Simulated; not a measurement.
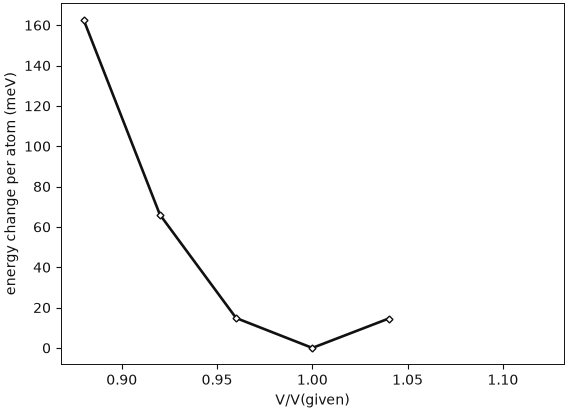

Plotted: energy change per atom against V/V(given) for Mn, space group Fm-3m (No. 225).

Cell as given: a = 2.490 Å, b = 2.490 Å, c = 2.490 Å, α = 60.00°, β = 60.00°, γ = 60.00°; 1 atom.

How it was computed, with an electronic-structure code: plane-wave DFT, scalar-relativistic PAW made under PBE with cores redone for the functional, no dispersion; the given relaxed cell is scaled uniformly, energy at zero smearing counts from the unscaled cell, pressure at the given Fermi-Dirac smearing is positive in compression. Level: revPBE, no spin polarisation.

```tsv
setting	value
wave cutoff	420 eV
smearing width	0.1 eV
k mesh	17×17×17
```

V(given) is 10.91 Å³/atom.

The points at V/V(given) 1.08 and 1.12 are left out of the plot. What values does the calculation give there?

```json
{"V/V(given)": "1.08", "energy change per atom (meV)": "53"}
{"V/V(given)": "1.12", "energy change per atom (meV)": "110"}
```

Note: held non-magnetic: a magnetic state may lie lower.

Run times: 7 timed runs behind this (revPBE equation of state) needed 0.71 to 0.96 s of wall time each (median 0.75 s), on 2 threads of Arm Neoverse V2. The hosts were shared with other jobs. The program was a development build.
